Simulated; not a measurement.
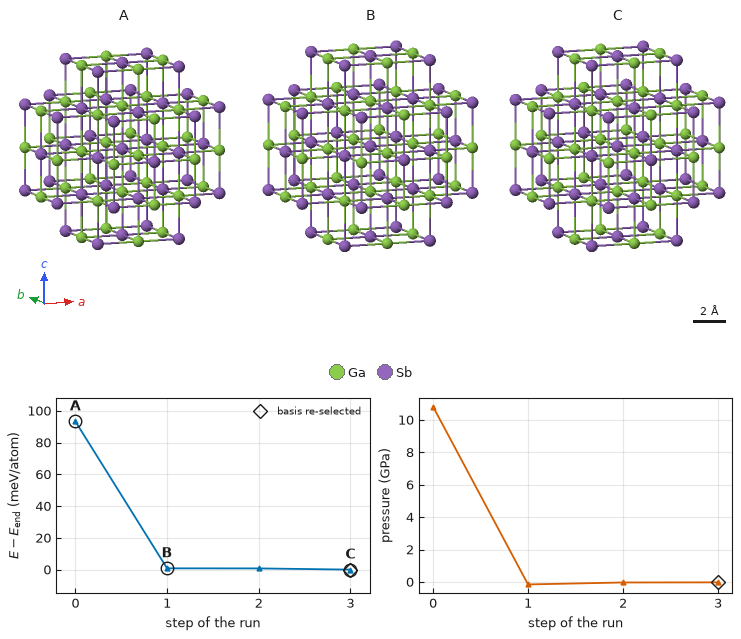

Frames of a relaxation of solid GaSb (built on the rocksalt type), marked on the history of the run. A ball-and-stick model of the conventional cell (4 times the calculation's cell), seen slightly off an axis. Lengths and directions refer to the drawn axes.

The calculation used DFT, PBE, plane waves, PAW. Set-up: plane-wave cutoff 420 eV; k-point mesh 8 × 8 × 8; occupations fermi dirac; smearing width 0.02 eV; no spin polarisation; cell and atoms relaxed; force threshold 0.005 eV/Å.

### What happens along the run?

After 2 accepted moves (3 points after the start) the energy has fallen by 93.3 meV per atom. All forces vanish by symmetry, so only the cell relaxes. The pressure goes from 10.82 to −0.03 GPa. The SCF was repeated once at an unchanged geometry on a basis and grid sized afresh for the cell, which shifted the energy by 0.8 meV per atom at most. The atoms keep their places relative to the cell (all moves are under 0.005 Å). The drawn cell changes as follows: a = b = c 5.539 → 5.805 Å (+4.8 %); the volume changes by +15.1 %. Near-neighbour distances that change, for instance: Ga–Sb 2.770 → 2.903 Å. The space group stays Fm-3m (No. 225). The run took 3.9 s on 2 threads of Arm Neoverse V1, on a shared host, peak memory 0.35 GiB. Energy changes below include the shifts from bases selected anew. From step 0 to 1: volume +15.3 %, energy −92.5 meV per atom. From step 1 to 3: volume −0.2 %, energy −0.8 meV per atom.

```
step  E − E(0), meV/atom  pressure, GPa  volume, Å³/atom                      note
   0                0.00          10.82           21.244                          
   1              -92.47          -0.16           24.505                          
   2              -92.52          -0.03           24.452                          
   3              -93.28          -0.03           24.452  same geometry, new basis
```
